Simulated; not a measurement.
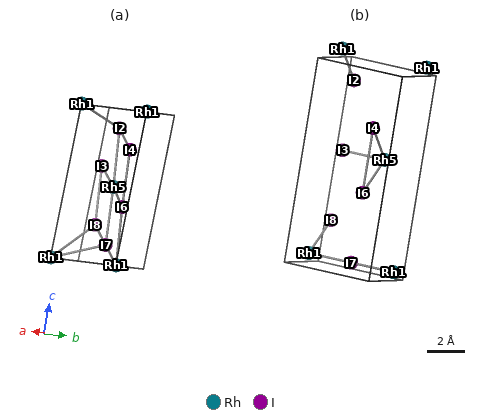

The structure of crystalline RhI$_{3}$ (built on the GdF3-225 type type) before (left) and after (right) a relaxation, at one scale.

Style: ball-and-stick. Shown: the cell of the calculation, reduced to other axes, from a free direction. Lengths and directions refer to the drawn axes.

Case: shaken.

The calculation used DFT, PBEsol, plane waves, PAW.

The input:
```yaml
crystal:
  lattice:
    - [0.0010750512, 3.6892366128, 3.7439463742]
    - [7.5338083985, -0.0179939286, 7.5080367794]
    - [3.7715036634, 3.7039080925, -0.0135964285]
  atoms:
    - { symbol: Rh, position: [-0.0086837433, -0.0027924605, 0.0036487314] }
    - { symbol: I, position: [0.2413715527, 0.1251191572, 0.2495626028] }
    - { symbol: I, position: [0.7556836875, 0.3772690141, 0.7469108992] }
    - { symbol: I, position: [0.4902052894, 0.2522174726, 0.5014216384] }
    - { symbol: Rh, position: [-0.0113262229, 0.501942519, 0.009411914] }
    - { symbol: I, position: [0.2601828913, 0.6227800343, 0.2482595448] }
    - { symbol: I, position: [0.7487796413, 0.8764189582, 0.7517782042] }
    - { symbol: I, position: [0.4867347142, 0.7563355729, 0.4921782793] }
kpoints:
  mp_grid: { grid: [4, 4, 4] }
hamiltonian:
  xc: pbesol
scf:
  occupations: { method: fermi_dirac, width: 0.05 }
relax:
  f_tol: 0.01
  cell: {}
  max_steps: 120
output:
  write_density: true
  write_potential: true
  elf: true
  volumetric_format: npy
```

Command:
```bash
dft run input.yaml --threads 2 --pin off --max-ram 2211MiB --backend cpu --events-out ev --progress --plain --runs-dir out
```

Question: Summarise the run.

Answer: The run was cut off at its time limit before the relaxation converged, so the last structure is only a point on the way. After 26 accepted moves (29 points after the start) the energy has fallen by 1030 meV per atom. The largest force component goes from 0.21 to 0.0017 eV/Å. The pressure goes from −1.32 to 0.01 GPa. The line search rejected the trial step at point 13 of the run, counted from 0. At 2 points the geometry stayed and the basis and grid were re-selected for the new cell (energy shift of 63.1 meV per atom at most each time). The largest moves relative to the cell, 1.41 Å, are those of Rh1 and Rh5. Rh1 goes along [−3 3 1]. Largest moves by element: Rh 1.41 Å, I 1.09 Å. Cell: a 5.256 → 3.778 Å (−28.1 %), b 5.286 → 5.474 Å (+3.6 %), c 9.129 → 11.537 Å (+26.4 %), α 74.0° → 90.0°, β 74.0° → 90.0°, γ 60.7° → 90.0°. Volume +13.9 %. Among the contacts that change: Rh5–I7 3.241 → 6.070 Å, Rh1–I2 3.268 → 6.072 Å, Rh1–I3 3.291 → 6.070 Å, Rh5–I6 3.301 → 6.072 Å. New near contacts form: I4–Rh5 (3.68 → 2.63 Å). Near contacts open: I2–Rh5 (3.26 → 4.80 Å), Rh1–I3 (3.29 → 6.07 Å), Rh1–I6 (3.24 → 4.80 Å), Rh5–I7 (3.24 → 6.07 Å). Bond angles that change, for instance: I2–Rh1–I7 179.0° → 90.0°, I3–Rh5–I6 177.0° → 90.0°, Rh1–I7–Rh1 110.9° → 180.0°. The space group (tolerance 0.01 Å) goes from P1 (No. 1) to Immm (No. 71). Cost: 25 min on 2 threads of Intel(R) Xeon(R) Processor @ 2.50GHz (Skylake/Cascade Lake) (shared host), peak memory 0.89 GiB.
